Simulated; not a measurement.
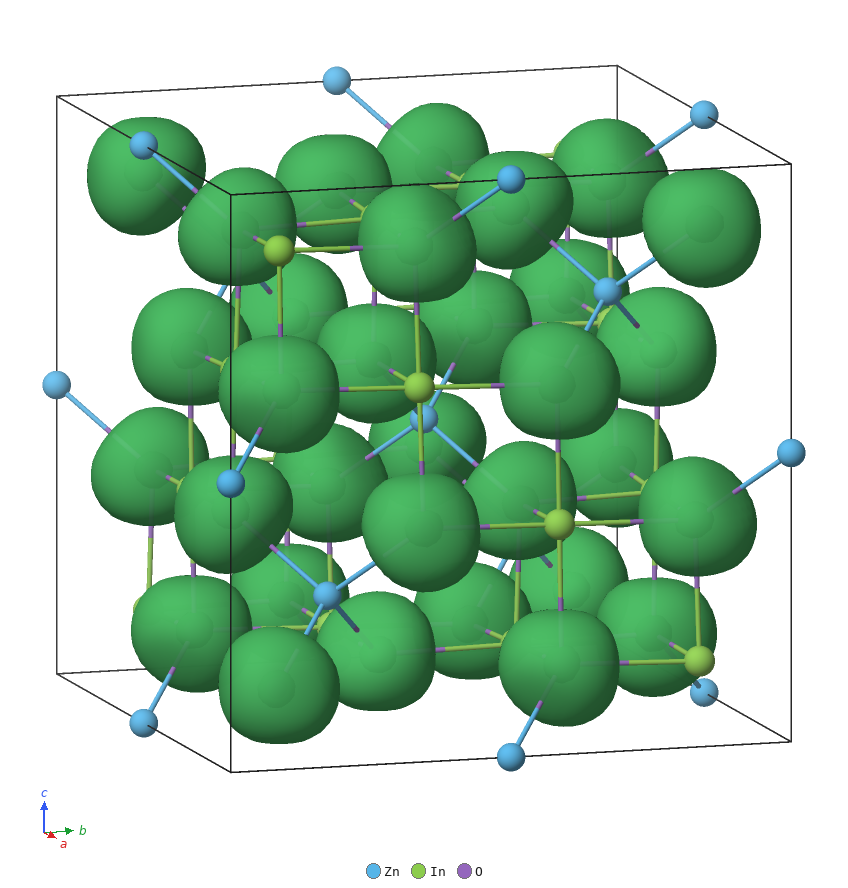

Figure 1: ZnIn$_{2}$O$_{4}$. Isosurface of the ELF at 0.6 (green), seen slightly off an axis. Core shells and regions of very low density are left out. Sticks mark near contacts.

Space group Fd-3m; a generated structure, not necessarily the stable one.

The calculation used an electronic-structure code, DFT PBE, scalar-relativistic, plane waves, PAW.

Input

```
crystal:
  lattice:
    - [0.0, 4.5216319433, 4.5216319433]
    - [4.5216319433, 0.0, 4.5216319433]
    - [4.5216319433, 4.5216319433, 0.0]
  atoms:
    - { symbol: Zn, position: [0.0, 0.0, 0.0] }
    - { symbol: Zn, position: [0.25, 0.25, 0.25] }
    - { symbol: In, position: [0.625, 0.625, 0.625] }
    - { symbol: In, position: [0.625, 0.125, 0.625] }
    - { symbol: In, position: [0.125, 0.625, 0.625] }
    - { symbol: In, position: [0.625, 0.625, 0.125] }
    - { symbol: O, position: [0.3932926336, 0.8689024555, 0.8689024555] }
    - { symbol: O, position: [0.8689024555, 0.8689024555, 0.3932926336] }
    - { symbol: O, position: [0.8689024555, 0.3932926336, 0.8689024555] }
    - { symbol: O, position: [0.8689024555, 0.8689024555, 0.8689024555] }
    - { symbol: O, position: [0.3810975445, 0.8567073664, 0.3810975445] }
    - { symbol: O, position: [0.3810975445, 0.3810975445, 0.8567073664] }
    - { symbol: O, position: [0.3810975445, 0.3810975445, 0.3810975445] }
    - { symbol: O, position: [0.8567073664, 0.3810975445, 0.3810975445] }
basis:
  ecutwfc: 420
kpoints:
  mp_grid: { grid: [6, 6, 6] }
  band_path:
    path:
      - [[0.0, 0.0, 0.0], [0.5, 0.0, 0.5], [0.625, 0.25, 0.625]]
      - [[0.375, 0.375, 0.75], [0.0, 0.0, 0.0], [0.5, 0.5, 0.5], [0.5, 0.25, 0.75], [0.5, 0.0, 0.5]]
    npoints: 10
hamiltonian:
  xc: pbe
scf:
  occupations: { method: gaussian, width: 0.02 }
  n_extra_bands: 35
output:
  forces: true
  stress: true
  eigenvalues: true
  populations: true
  dos: { projected: true, de: 0.02, nscf_kmesh: { grid: [9, 9, 9] } }
  bader: false
  write_density: true
  write_potential: true
  elf: true
  volumetric_format: npy
```

Launched as:

```sh
dft run input.yaml --threads 1 --pin off --max-ram 2560MiB --backend cpu --events-out ev --progress --plain --runs-dir out
```

Below, planes, directions and counts refer to the conventional cell (a = 9.04 Å, b = 9.04 Å, c = 9.04 Å, α = 90.00°, β = 90.00°, γ = 90.00°).

> What do the ELF domains correspond to?

The surface consists of 32 regions wrapped around O (the valence shell of each), counted in one cell of 56 atoms. Regions shared between cells count once.

Values along some short contacts:
Zn–O (2.05 Å): the ELF peaks at about 0.85 in the valence shell of O, 0.6 Å from its nucleus, and is about 0.20 at the midpoint: no localised pair shows between them. In–O (2.21 Å): the ELF peaks at about 0.85 in the valence shell of O, 0.6 Å from its nucleus, and is about 0.15 at the midpoint; no localised pair shows between them.

> Metal or insulator at this level of theory?

It is gapped, with a Kohn–Sham gap of 1.2 eV at the computed k-points (the band edges may lie off the mesh, which would make the gap smaller).

The PBE single point behind this (14 atoms in its input) needed 82 s of wall time on one thread of Intel Xeon Platinum 8375C (Ice Lake), with a peak memory of 0.92 GiB. The host was shared, and the program was a development build.
